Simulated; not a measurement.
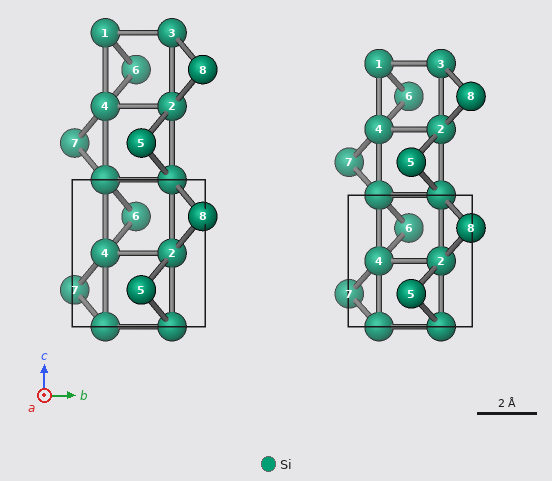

Two geometries of solid Si (a generated structure, set up in Pbcm) (coarse preliminary run), drawn at one scale. One is the start of a relaxation, the other its converged end. A ball-and-stick model of the cell of the calculation, repeated 1 × 1 × 2 with one cell outlined, seen along the a axis.

These are results of DFT PBE, scalar-relativistic, plane waves, PAW, not measurements. (plane-wave cutoff 420 eV; k-point mesh 4 × 4 × 4; occupations gaussian; smearing width 0.1 eV; no spin polarisation; cell and atoms relaxed; force threshold 0.04 eV/Å; at most 70 steps)

Question: Which one is relaxed?

Answer: The left one is the relaxed one. Over 6 accepted moves (8 points after the start) the energy falls by 2.468 eV per cell of the calculation. The largest force component goes from 0.76 to 0.0072 eV/Å. The pressure goes from 32.86 to 0.13 GPa. The line search rejected the trial step at point 5 of the run, counted from 0. The SCF was repeated once at an unchanged geometry on a basis and grid sized afresh for the cell, which shifted the energy by 16.5 meV per cell of the calculation at most. The largest moves relative to the cell, 0.088 Å, are those of Si5, Si6, Si7 and Si8. Si8 goes along [3 −2 0]. The drawn cell changes as follows: a 5.544 → 5.690 Å (+2.6 %), b 4.268 → 4.584 Å (+7.4 %), c 4.523 → 5.051 Å (+11.7 %); the volume changes by +23.1 %. Among the contacts that change: Si1–Si4 2.261 → 2.525 Å, Si5–Si6 2.447 → 2.657 Å, Si1–Si6 2.360 → 2.553 Å, Si1–Si3 2.362 → 2.493 Å. Bond angles that change, for instance: Si7–Si8–Si7 135.1° → 143.8°, Si6–Si8–Si6 132.9° → 141.3°, Si6–Si8–Si7 83.0° → 87.9°. The space group stays Pbcm (No. 57). The run took 31 s on 1 thread of Arm Neoverse V2, on a shared host, peak memory 0.37 GiB.
